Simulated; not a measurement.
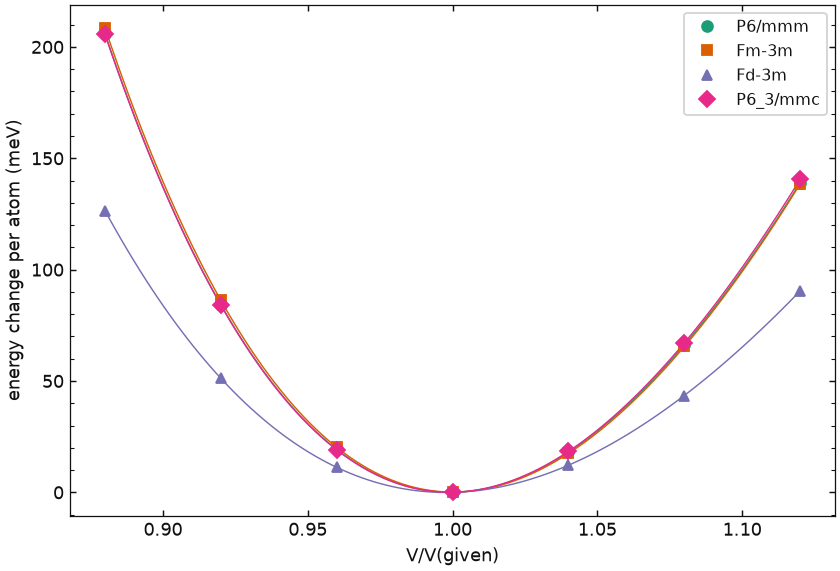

Calculation: plane-wave DFT, scalar-relativistic PAW made under PBE with cores redone for the functional, no dispersion; the given relaxed cell is scaled uniformly, energy at zero smearing counts from the unscaled cell, pressure at the given Fermi-Dirac smearing is positive in compression. Level: RPBE, no spin polarisation.

```tsv
setting	value
wave cutoff	420 eV
smearing width	0.1 eV
```

Caption: Energy change per atom against V/V(given), with one curve for each structure, for Mo. Each energy curve has its own zero, so the curves don't rank the structures.

Settings that differ: P6/mmm: k mesh 9×9×14; Fm-3m: k mesh 15×15×15; Fd-3m: k mesh 11×11×11; P6_3/mmc: k mesh 15×15×7; V(given) differs: P6/mmm 16.36 Å³/atom, Fm-3m 16.27 Å³/atom, Fd-3m 23.50 Å³/atom, P6_3/mmc 16.35 Å³/atom.

The fitted equilibrium volumes, smallest first, are Fm-3m 16.27, P6_3/mmc 16.33, P6/mmm 16.35, Fd-3m 23.45 Å³/atom. The fitted bulk moduli, smallest first, are Fd-3m 100, P6/mmm 227, P6_3/mmc 229, Fm-3m 230 GPa.

Input of one of the runs behind the figure:
```
crystal:
  lattice:
    - [0.0, 2.7449672349, 2.7449672349]
    - [2.7449672349, 0.0, 2.7449672349]
    - [2.7449672349, 2.7449672349, 0.0]
  atoms:
    - { symbol: Mo, position: [0.125, 0.125, 0.125] }
    - { symbol: Mo, position: [0.875, 0.875, 0.875] }
hamiltonian:
  xc: rpbe
  pseudopotentials:
    kind: paw
    paw:
      Mo: "pseudopotentials/Mo.paw"
basis:
  ecutwfc: 420
  fft_grid_basis: typed
kpoints:
  mp_grid: { grid: [11, 11, 11], shift: [0, 0, 0] }
magnetization:
  spin_polarized: false
scf:
  occupations: { method: fermi_dirac, width: 0.1 }
  lower_state_search: "off"
output:
  stress: true
  write_density: true
  write_potential: true
  elf: true
  volumetric_format: npy
```

Timing: 28 timed runs behind this (RPBE equation of state) took 0.58 to 3.5 s of wall time each (median 1.4 s), on 2 threads of Arm Neoverse V1 or Arm Neoverse V2 (where recorded). Launch command of the longest: `dft run input.yaml --threads 2 --pin off --max-ram 5120MiB --backend cpu --events-out ev --progress --plain --runs-dir out`. Some hosts were shared with other jobs. The program was a development build.
